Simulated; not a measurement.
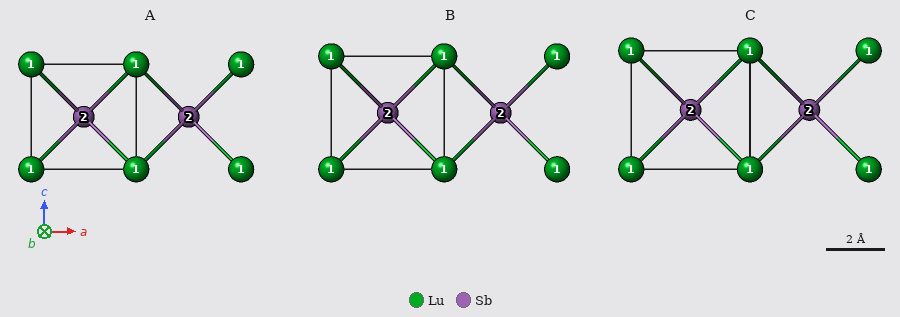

3 geometries from one relaxation of crystalline LuSb (built on the CsCl type), in shuffled order. The picture is a ball-and-stick view of the cell of the calculation, repeated 2 × 1 × 1 with one cell outlined, seen along the b axis.

Theory: DFT, PBEsol, plane waves, PAW. (plane-wave cutoff 420 eV; k-point mesh 6 × 6 × 6; occupations fermi dirac; smearing width 0.03 eV; no spin polarisation; cell and atoms relaxed; force threshold 0.01 eV/Å; at most 120 steps)

**Put them in the order of the run, from the start to the converged end.**

C, B, A. They are steps 0, 1, 6, at +1.180 eV per cell of the calculation, +0.462 eV per cell of the calculation relative to the last. No atom moves by more than 0.005 Å relative to the cell. Cell: a = b = c 4.162 → 3.679 Å (−11.6 %). Volume −30.9 %. Near-neighbour distances that change, for instance: Lu1–Sb2 3.604 → 3.186 Å. The space group stays Pm-3m (No. 221). After 5 accepted moves (6 points after the start) the energy has fallen by 1.180 eV per cell of the calculation. All forces vanish by symmetry, so only the cell relaxes. Pressure: −12.28 GPa at the start and −0.04 GPa at the end. At 1 point the geometry stayed and the basis and grid were re-selected for the new cell (energy shift of 2.7 meV per cell of the calculation at most each time). Cost: 9.6 s on 2 threads of Arm Neoverse V1, on a shared host, peak memory 0.36 GiB.
